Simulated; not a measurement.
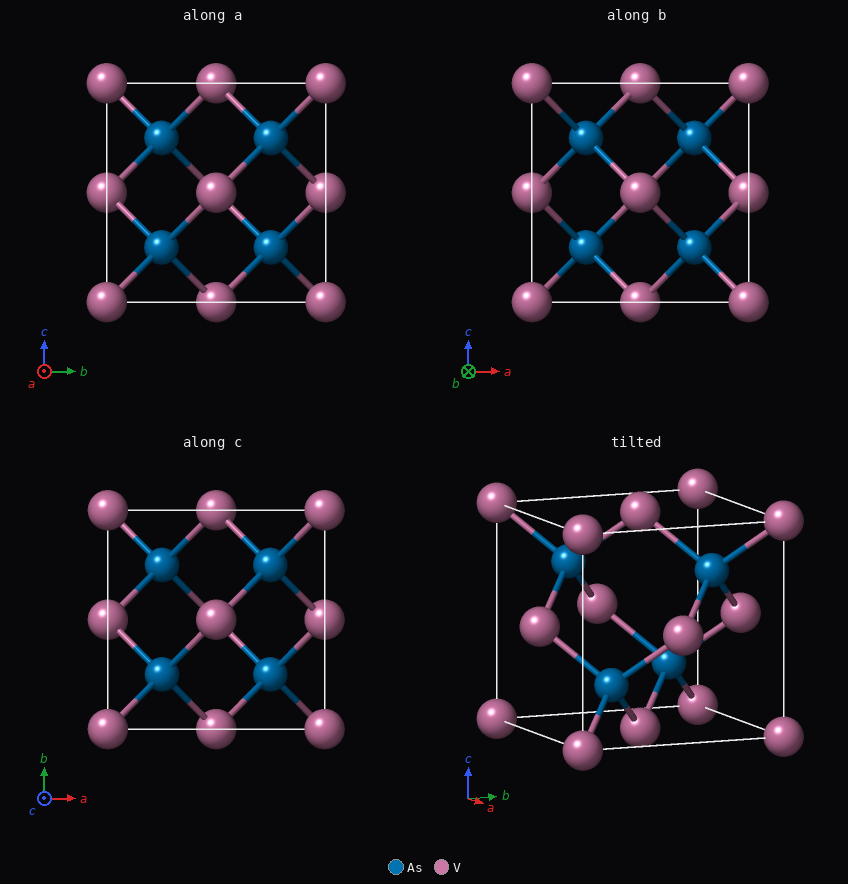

An orthographic ball-and-stick view of the structure, along the a axis, along the b axis, along the c axis and slightly off an axis. The outline marks the drawn cell (a repeat of the simulation cell).

Lattice parameters: a = 5.621 Å, b = 5.678 Å, c = 5.678 Å, α = 90.00°, β = 90.00°, γ = 90.00°. Put a along x and b in the xy plane.

Question: Transcribe the picture into a POSCAR file.

Answer:
```
As V
1.0
     5.621    0.000    0.000
     0.000    5.678    0.000
     0.000    0.000    5.678
As V
4 4
Direct
  0.2500 0.7500 0.2500
  0.7500 0.7500 0.7500
  0.7500 0.2500 0.2500
  0.2500 0.2500 0.7500
  0.5000 0.5000 0.0000
  0.0000 0.5000 0.5000
  0.0000 0.0000 0.0000
  0.5000 0.0000 0.5000
```

The cell started as a structure type filled with these elements by a generator (whether the compound takes this form wasn't checked). The cell was then strained or its atoms displaced on purpose. It was run through an electronic-structure code as a DFT input.

Timing: the PBE single point behind this (2 atoms in its input) took 20 s of wall time on 2 threads of Arm Neoverse V2, with a peak memory of 0.56 GiB. The host was shared, so the time is rough. The program was a development build.
